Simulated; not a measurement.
# SnS2: band-structure calculation (part 1 of 2)

The run: band-structure calculation of SnS2 (C2/m, 3 atoms in the cell). Method and program: DFT, HSE06, plane waves, PAW, no spin polarisation (unnamed code).

The structure was built on a prototype by a generator. The geometry comes from this level: r2scan-rvv10 (a point of a series of strains). It belongs to a series of runs on one base structure; here: uniaxial_x strain +2.7%. Figures and captions count atoms from 1; the log counts them from 0 in places.

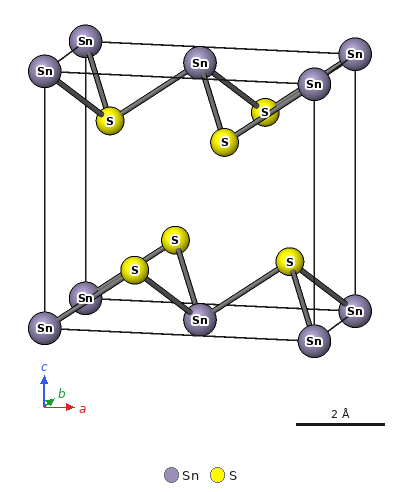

**Figure 1.** The input geometry (ball-and-stick view of the cell 2 times as large as that of the calculation, set on its symmetry axes, seen slightly off an axis). Near neighbours in the crystal (not all of them lie inside the picture): Sn has 6 S at 2.56 to 2.60 Å; S has 3 Sn at 2.56 to 2.60 Å.

Input:
```yaml
crystal:
  lattice:
    - [3.758130518, 0.0, 0.0]
    - [-1.879065259, 3.1703063504, 0.0]
    - [0.0, 0.0, 5.9617802895]
  atoms:
    - { symbol: Sn, position: [0.0, 0.0, 0.0] }
    - { symbol: S, position: [0.3334098849, 0.6668197698, 0.2429996059] }
    - { symbol: S, position: [0.6665901151, 0.3331802302, 0.7570003941] }
kpoints:
  mp_grid: { grid: [6, 6, 4] }
  band_path:
    path:
      - [0.0, 0.0, 0.0]
      - [0.5, 0.0, 0.0]
      - [0.3333333333, 0.3333333333, 0.0]
      - [0.0, 0.0, 0.5]
      - [0.5, 0.0, 0.5]
      - [0.3333333333, 0.3333333333, 0.5]
      - [0.0833333333, 0.0833333333, 0.0]
      - [0.5, 0.0, 0.3]
      - [0.0, -0.5, 0.25]
    npoints: 1
hamiltonian:
  xc: hse06
scf:
  occupations: { method: fixed }
  n_extra_bands: 4
output:
  forces: true
  stress: true
  eigenvalues: true
  write_density: true
  write_potential: true
  elf: true
  volumetric_format: npy
```

Launch command:
```bash
dft run input.yaml --threads 4 --pin off --max-ram 3686MiB --backend cpu --events-out ev --progress --plain --runs-dir out
```

The program's output:
```
Warning: output.stress: scf.convergence.dr2_threshold = 1e-7 eV (the SCF's general default) is looser than the 3e-10 eV advised for a printed stress (1e-10 eV for each atom of the cell: 3). What an SCF threshold leaves in a stress goes as its square root, and in the free energy as the threshold itself, and one threshold admits the most on a small cell: of the crystals measured, under no hybrid functional and no lock of the moments, on runs that ended without the residual-converged pass, on stresses that held no estimate of that error, the worst erred by over 100 MPa in a component at 1e-7 eV an atom and by under 5 at 1e-10. Set scf.convergence.dr2_threshold to 3e-10 eV or tighter. The threshold is an SCF's pass mark: one that does not reach it within its budget of iterations ends unconverged, or closes short of it on a stop that the run arms, and scf.convergence.dr2_threshold's page says what that costs each kind of run
Warning: output.stress: scf.exx.energy_threshold = 1e-6 eV is looser than the 3e-8 eV advised for a stress under a hybrid functional (1e-8 eV for each atom of the cell: 3). Every SCF of the exchange loop can meet its threshold on dr2 while the loop round them stops early: no threshold on dr2 bounds what that leaves in the stress. Set scf.exx.energy_threshold to 3e-8 eV or tighter. The threshold is the loop's pass mark: a loop that does not reach it within its budget of cycles ends unconverged, and scf.exx.energy_threshold's page has the law
scf.n_extra_bands = 4 over 13 filled bands (N_el = 26.0): the run solves 17 bands
Engine: dft, x86_64-unknown-linux-gnu
Pseudopotentials: kind: paw
Pseudopotential: Sn, paw, valence charge 14, recommended cutoff 420 eV (normal), Sn.paw
Pseudopotential: S, paw, valence charge 6, recommended cutoff 420 eV (normal), S.paw
Functional definition: HSE06
  parameter a = 0.25
  parameter omega = 0.11/bohr
  exchange = pbe_x - a*pbe_x_sr(omega) + a*exact_x_sr(omega)
  correlation = pbe_c
davidson cushion auto → on  (no smearing: the cushion is to keep the highest requested band from converging to the state above it; pin scf.eigensolver.cushion to override)
Crystal: 3 atoms, lattice volume = 71.031 Å³
Basis set: ecut = 420 eV, 1387 PW (Γ), exchange–correlation on 54×50×80 points (8 copies of the dense FFT grid, shifted against one another)
Bands: 17, of which v1, the nominal top of the filled ones, is band 13 counted from 1 (12 counted from 0)
Symmetry: 4 space group operations
Space group: C2/m (ITA 12), of the structure as read, at distance tolerance 4.1e-5 Å
k-points: 47 of 144
Non-local potential: Sn, projectors of the file, l = 0: 2, l = 1: 2, l = 2: 2, l = 3: 2
Non-local potential: S, projectors of the file, l = 0: 2, l = 1: 2, l = 2: 2
PAW form: soft (Blöchl's): semilocal exchange-correlation on the pseudo side does not see the compensation charge
PAW frozen core: Sn, regenerated for the run's functional, and the local potential with it (the file was generated under x = pbe(κ = 0.804, μ = 0.2195149727645171), c = pbe(β = 0.06672455060314922))
PAW frozen core: S, regenerated for the run's functional, and the local potential with it (the file was generated under x = pbe(κ = 0.804, μ = 0.2195149727645171), c = pbe(β = 0.06672455060314922))
PAW one-centre angular grid: Sn, 590 points (default); XC on 64 Gauss nodes
PAW one-centre angular grid: S, 110 points (default); XC on 64 Gauss nodes
Initial density: superposition of atomic densities (neutral atoms: chi_scale 0, normalization atom), corrected by the library's trained network
Initial wavefunctions: pseudopotential atomic-orbital guess
Functional: x = pbe(κ = 0.804, μ = 0.2195149727645171), c = pbe(β = 0.06672455060314922), warm-up for x = pbe(κ = 0.804, μ = 0.2195149727645171) + 0.25 (exact − pbe) at short range (hse, ω = 0.20786987370883472 Å⁻¹), c = pbe(β = 0.06672455060314922); HSE06 as pw.x's `hse` composes it (authors' and Libxc's form: `xc: wpbeh`)
SCF iter   1: F=—  HF=-7829.433161 eV  |F-HF|=—  |Δ(HF+E_count)|=         —  Δρ=1.28e-3  dr2=7.72e-4  ethr=1.77e-3  ⟨swp⟩=7.9  Hψ=3779  notcnv=0
preconditioner: auto → none  [insulator: Δε(μ)=1.256 eV  Ē_g=16.002 eV  n_scr=22 (ndim 8)  ℏωp=22.5 eV  f_vac=0.032]
SCF iter   2: F=-7829.433959 eV  HF=-7829.433820 eV  |F-HF|=1.38e-4  |Δ(HF+E_count)|=   6.59e-4  Δρ=5.96e-4  dr2=1.32e-4  ethr=2.97e-6  ⟨swp⟩=6.0  Hψ=3278  notcnv=0  defer=24
SCF 1 stopped early in 2 iterations: F = -7829.433959 eV  dr2 = 1.32e-4
  greatest PAW one-centre occupation: 0.993 electrons in one spin orbital (limit 2), on the Sn atom at site 0 (counted from 0), in its partial waves of l = 2
Initial density: handed on by an earlier stage of this run
Initial wavefunctions: those handed on with the density
Functional: x = pbe(κ = 0.804, μ = 0.2195149727645171) + 0.25 (exact − pbe) at short range (hse, ω = 0.20786987370883472 Å⁻¹), c = pbe(β = 0.06672455060314922); HSE06 as pw.x's `hse` composes it (authors' and Libxc's form: `xc: wpbeh`)
Exchange kernel: α = 0.2500, screened, ω = 0.2079 Å⁻¹, Wigner–Seitz truncation, v(0) = 1046.4405 eV·Å³, q-mesh 6×6×4, nearest image of the exchange supercell L = 22.11 Å, pair-density grid 15×15×25, without the augmentation charges, whose exchange is taken in its separable form by FFT convolution over the k-point mesh (sized by the pseudopotential files, 24×24×40 at the most), smooth part of the exact exchange by density-matrix convolution
Frozen-core exchange: fock
SCF iter   1: F=—  HF=-7834.649703 eV  |F-HF|=—  |Δ(HF+E_count)|=         —  Δρ=6.32e-3  dr2=2.12e-2  ethr=5.07e-6  ⟨swp⟩=7.8  Hψ=4211  notcnv=0
preconditioner: auto → none  [insulator: Δε(μ)=2.121 eV  Ē_g=11.347 eV  n_scr=22 (ndim 8)  ℏωp=17.6 eV  f_vac=0.032]
SCF iter   2: F=—  HF=-7834.644626 eV  |F-HF|=—  |Δ(HF+E_count)|=   5.08e-3  Δρ=2.81e-3  dr2=4.89e-3  ethr=5.07e-6  ⟨swp⟩=5.0  Hψ=2816  notcnv=0
SCF iter   3: F=—  HF=-7834.653339 eV  |F-HF|=—  |Δ(HF+E_count)|=   8.71e-3  Δρ=1.83e-3  dr2=2.19e-3  ethr=5.07e-6  ⟨swp⟩=4.6  Hψ=2794  notcnv=0
iter 4 solved again at ethr=2.23e-7 eV; its pass at ethr=5.07e-6 eV (dr2=5.80e-5 eV) is discarded
SCF iter   4: F=—  HF=-7834.652765 eV  |F-HF|=—  |Δ(HF+E_count)|=   5.75e-4  Δρ=2.70e-4  dr2=1.01e-4  ethr=2.23e-7  ⟨swp⟩=3.0  Hψ=3915  notcnv=0
SCF iter   5: F=—  HF=-7834.652970 eV  |F-HF|=—  |Δ(HF+E_count)|=   2.05e-4  Δρ=1.76e-4  dr2=4.22e-5  ethr=2.19e-7  ⟨swp⟩=4.4  Hψ=2351  notcnv=0
SCF iter   6: F=-7834.652958 eV  HF=-7834.652960 eV  |F-HF|=1.76e-6  |Δ(HF+E_count)|=   1.00e-5  Δρ=4.23e-5  dr2=3.23e-6  ethr=1.43e-7  ⟨swp⟩=4.0  Hψ=2267  notcnv=0
SCF 2 stopped early in 6 iterations: F = -7834.652958 eV  dr2 = 3.23e-6
  Residual-converged pass: ⟨swp⟩=4.0  Hψ=2616  notcnv=0  max |occ|·‖R‖ = 6.6e-6 eV (tolerance 6.7e-6 eV)  dr2=3.29e-6  dr2_onsite=2.29e-8  max |Δocc| = 0.0e0
hybrid outer 1: dexx = +1.040e-2 eV, tail = 4.64e-5 eV
Exchange kernel: α = 0.2500, screened, ω = 0.2079 Å⁻¹, Wigner–Seitz truncation, v(0) = 1046.4405 eV·Å³, q-mesh 6×6×4, nearest image of the exchange supercell L = 22.11 Å, pair-density grid 15×15×25, without the augmentation charges, whose exchange is taken in its separable form by FFT convolution over the k-point mesh (sized by the pseudopotential files, 24×24×40 at the most), smooth part of the exact exchange by density-matrix convolution
Frozen-core exchange: fock
SCF iter   1: F=—  HF=-7834.652773 eV  |F-HF|=—  |Δ(HF+E_count)|=         —  Δρ=2.73e-5  dr2=1.63e-6  ethr=8.92e-7  ⟨swp⟩=3.6  Hψ=1926  notcnv=0
preconditioner: auto → none  [insulator: Δε(μ)=2.135 eV  Ē_g=11.353 eV  n_scr=22 (ndim 8)  ℏωp=17.6 eV  f_vac=0.033]
SCF iter   2: F=—  HF=-7834.652773 eV  |F-HF|=—  |Δ(HF+E_count)|=   6.88e-8  Δρ=1.21e-5  dr2=8.85e-8  ethr=4.91e-9  ⟨swp⟩=4.7  Hψ=2858  notcnv=0
SCF iter   3: F=—  HF=-7834.652774 eV  |F-HF|=—  |Δ(HF+E_count)|=   3.22e-7  Δρ=6.24e-6  dr2=1.91e-8  ethr=1.95e-10  ⟨swp⟩=5.4  Hψ=2833  notcnv=0  defer=6
SCF iter   4: F=—  HF=-7834.652774 eV  |F-HF|=—  |Δ(HF+E_count)|=   2.33e-9  Δρ=2.21e-6  dr2=1.51e-9  ethr=6.78e-11  ⟨swp⟩=3.0  Hψ=1920  notcnv=0
SCF iter   5: F=-7834.652774 eV  HF=-7834.652774 eV  |F-HF|=2.93e-10  |Δ(HF+E_count)|=   4.13e-9  Δρ=5.95e-7  dr2=3.35e-10  ethr=4.41e-12  ⟨swp⟩=5.9  Hψ=2871  notcnv=0  defer=26
SCF 3 converged in 5 iterations: F = -7834.652774 eV  dr2 = 3.35e-10
  Residual-converged pass: ⟨swp⟩=3.0  Hψ=1895  notcnv=0  max |occ|·‖R‖ = 5.4e-7 eV (tolerance 5.4e-7 eV)  dr2=3.38e-10  dr2_onsite=5.77e-11  max |Δocc| = 0.0e0
```

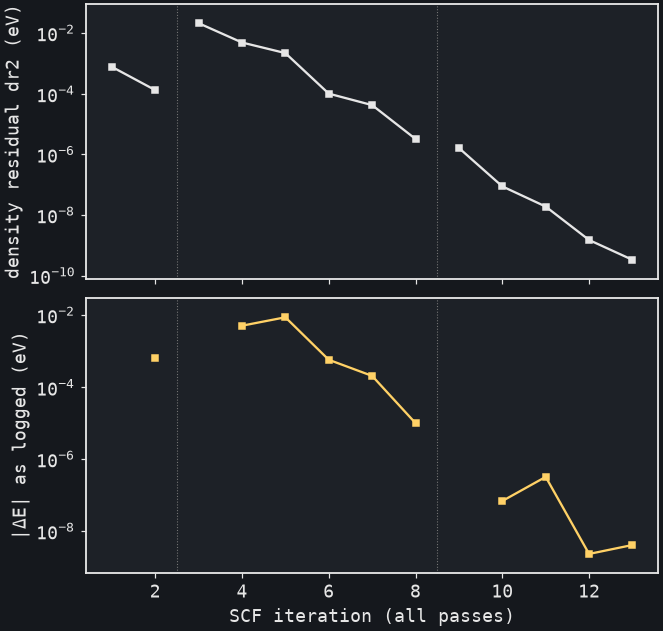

**Figure 2.** Convergence of the self-consistent field: density residual dr2 and size of the energy change against the SCF iteration. The run starts with a semilocal functional; after that each stretch between dotted lines is one SCF of the hybrid functional between two exact rebuilds of the exchange operator by the outer loop. Early passes are stopped at a loose threshold. The passes take 2, 6 and 5 iterations.

```
hybrid outer 2: dexx = +3.167e-7 eV, tail = 6.84e-9 eV, Δε = 1.11e-3 eV (about 2.56e-5 eV left of the loop's levels), ΔF = 5.56e-3 eV/Å (tail 5.76e-4)
the search or the solves at the SCF's close seem to have found levels that the self-consistency loop had missed (the run counts 2). By its estimate they hold under 1e-12 electrons; where the run keeps them, the occupations were computed again with them
NSCF: frozen V_eff on 9 k-points
hybrid SCF converged: 2 outer / 11 inner (+2 warm-up), last move |dexx| = 3.17e-7 eV, tail = 6.84e-9 eV
Stability not checked: this state was not tested for a lower state beside it, because the functional holds exact exchange (a hybrid, or Hartree-Fock), whose exchange loop this test does not read (fock_operator; see scf.lower_state_search)
Free energy (F): -7834.652774 eV
Frozen-core exchange: fock
Harris-Foulkes:  -7834.652774 eV  (|F-HF|=2.93e-10)
Internal energy: -7834.652774 eV  (E = F + TS)
E sigma→0 (E₀):  -7834.652774 eV
Fermi energy:    5.336770 eV
--- Per-component energies (eV) ---
  E_band       = -175.513708
  E_kinetic    = 398.480313
  E_local      = -1652.042571  (includes V_loc(G=0)·N_el)
  E_nonlocal   = 25.894427
  E_hartree    = 869.406222
  E_xc         = -454.220601
  E_vxc        = -214.980238  (∫ρ·V_xc dr)
  E_exx        = -59.030545  (= α·E_x^exact, valence–valence)
  E_paw        = -5410.555230  (= ΣΔE_a)
  E_vpaw       = -353.616605  (= ΣTr[D̂ρ^β])
  E_aug_tail   = 0.000003  (compensation charges beyond the density's cutoff)
  E_ewald      = -1552.656967
  E_core_change = 0.072176  (= ΣΔE_core)
  E_smearing   = -0.000000  (= −TS)
  E_closure    = 0.000000  (closes the sum)
  Σ components = -7834.652774   (vs F -7834.652774, Δ=0.00e0)
--- Forces (eV/Å), atoms counted from 1 ---
  atom   1  Sn     0.00000000    -0.00000000     0.00000000
  atom   2  S      0.00000000    -0.01215034    -0.26375940
  atom   3  S     -0.00000000     0.01215034     0.26375940
  max |Σ_I F_I| component: 1.26e-29 eV/Å
--- Stress (GPa, compression-positive) ---
       -3.316527       0.000000       0.000000
        0.000000      -1.059037      -0.072345
        0.000000      -0.072345      -0.321763
  P = ⅓ Tr σ = -1.5658 GPa (-15.658 kbar)
--- Band table (eV; the first three rows and the last of 47) ---
  k-point 0: bands = ["-17.5872", "-17.5765", "-17.5205", "-17.4992", "-17.4913", "-9.6328", "-7.4979", "-0.4786", "4.5112", "4.5948", "4.8386", "4.9591", "5.3368", "7.9475", "9.7230", "11.5286", "11.8526"]
  k-point 1: bands = ["-17.5872", "-17.5766", "-17.5205", "-17.4993", "-17.4913", "-9.5614", "-7.6562", "-0.0370", "4.3637", "4.4697", "4.6001", "4.9007", "5.0225", "8.5702", "9.7581", "11.4062", "11.7289"]
  k-point 2: bands = ["-17.5872", "-17.5766", "-17.5204", "-17.4993", "-17.4913", "-9.4795", "-7.8203", "0.5389", "3.5035", "4.4377", "4.5400", "4.9535", "5.0745", "9.0270", "9.7862", "11.2908", "11.6128"]
  k-point 46: bands = ["-17.6415", "-17.5766", "-17.5087", "-17.4772", "-17.4717", "-7.7649", "-6.9745", "-1.8465", "0.7665", "2.0261", "2.6611", "4.2801", "4.9294", "8.6968", "11.8565", "12.9186", "13.0201"]
```

The HSE06 single point behind this (3 atoms in its input) took 35 s of wall time on 4 threads (processor not recorded). The unnamed code was a development build.
